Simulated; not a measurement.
```yaml
crystal:
  lattice:
    - [5.75105, 0.00000, 0.00000]
    - [0.00000, 5.75105, 0.00000]
    - [0.00000, 0.00000, 10.13359]
  atoms:
    - { symbol: Cu, position: [0.00000, 0.50000, 0.25000] }
    - { symbol: Cu, position: [0.50000, 0.00000, 0.75000] }
    - { symbol: S, position: [0.00000, 0.50000, 0.02454] }
    - { symbol: S, position: [0.50000, 0.00000, 0.52454] }
    - { symbol: Cu, position: [0.00000, 0.00000, 0.00000] }
    - { symbol: Cu, position: [0.50000, 0.50000, 0.50000] }
    - { symbol: S, position: [0.00000, 0.00000, 0.77454] }
    - { symbol: S, position: [0.50000, 0.50000, 0.27454] }
    - { symbol: La, position: [0.50000, 0.00000, 0.25000] }
    - { symbol: La, position: [0.00000, 0.50000, 0.75000] }
    - { symbol: S, position: [0.00000, 0.50000, 0.47546] }
    - { symbol: S, position: [0.50000, 0.00000, 0.97546] }
    - { symbol: La, position: [0.00000, 0.00000, 0.50000] }
    - { symbol: La, position: [0.50000, 0.50000, 0.00000] }
    - { symbol: S, position: [0.00000, 0.00000, 0.22546] }
    - { symbol: S, position: [0.50000, 0.50000, 0.72546] }
```

Space group I4₁/amd; started from the I-III-VI2 or I-V-VI2 ordering on rocksalt lattice prototype, which need not be the ambient phase; computed without spin polarisation.

The calculation used DFT, PBEsol, plane waves, PAW.

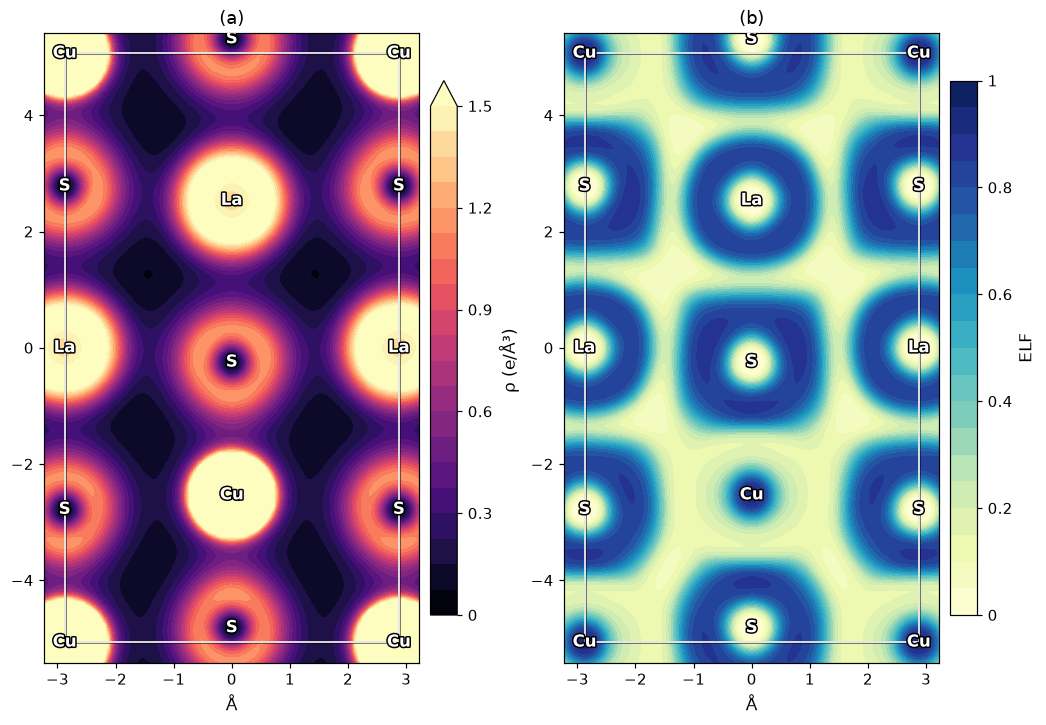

LaCuS$_{2}$. (a) valence electron density; (b) ELF on the (010) plane of the conventional cell.

> Describe what can be read from this map.

The section cuts through Cu, S and La sites. Cu–S (2.28 Å): ρ is about 0.53 e/Å³ halfway; the ELF peaks at about 0.85 in the valence shell of S, 0.8 Å from its nucleus, and is about 0.45 at the midpoint. La–S (2.78 Å): the density is about 0.33 e/Å³ at the midpoint; the ELF peaks at about 0.80 in the valence shell of S, 0.8 Å from its nucleus, and drops to about 0.20 between the two atoms: a closed-shell, largely ionic contact. La–S (2.89 Å): ρ is about 0.28 e/Å³ halfway; the ELF peaks at about 0.85 in the valence shell of S, 0.8 Å from its nucleus, and drops to about 0.20 between the two atoms; an ionic contact with no shared pair. Between the atoms the lowest density in this plane is 0.07 e/Å³. The features right at Cu and La lie inside the PAW spheres, where the map follows smoothed inner orbitals and isn't to be read closely.

> Does the calculation give a band gap?

It is gapped, with a Kohn–Sham gap of 0.46 eV at the computed k-points (the band edges may lie off the mesh, which would make the gap smaller).

Timing: the PBEsol relaxation behind this (8 atoms in its input) took 50 s of wall time on 4 threads of Arm Neoverse V1, with a peak memory of 0.78 GiB. The command was `dft run input.yaml --threads 4 --pin off --max-ram 4608MiB --backend cpu --events-out ev --progress --plain --runs-dir out`. The host was shared, so the time is rough. The program was a development build.
